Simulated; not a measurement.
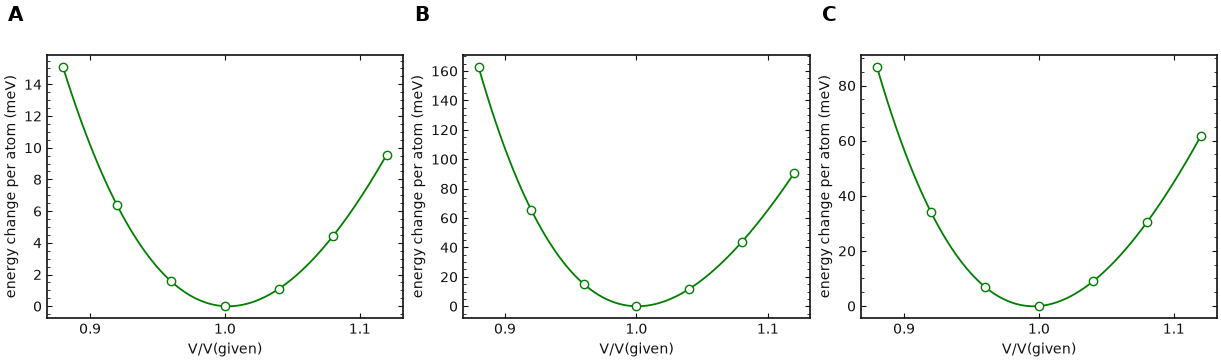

Each panel shows the energy change per atom against V/V(given) for one of these solids: As, Im-3m (No. 229), 18.8 Å³/atom; Au, P6_3/mmc (No. 194), 17.6 Å³/atom; K, P6_3/mmc (No. 194), 76.5 Å³/atom.

Calculation: plane-wave DFT, scalar-relativistic PAW made under PBE with cores redone for the functional, no dispersion; the given relaxed cell is scaled uniformly, energy at zero smearing counts from the unscaled cell, pressure at the given Fermi-Dirac smearing is positive in compression. Level: r2SCAN, no spin polarisation.

> Which panel belongs to which solid?

A is K (energy change per atom from 0.00 meV to 15.07 meV, V0 76.7 Å³/atom, B0 3.45 GPa); B is Au (energy change per atom from 0 meV to 162 meV, V0 17.56 Å³/atom, B0 151 GPa); C is As (energy change per atom from 0.00 meV to 86.59 meV, V0 18.73 Å³/atom, B0 85.7 GPa).

Time and hardware: 21 timed runs behind this (r2SCAN equation of state) took 3.9 to 52 s of wall time each (median 14 s), on one thread of Intel Xeon Platinum 8259CL (Skylake/Cascade Lake). The hosts were shared, and the program was a development build.
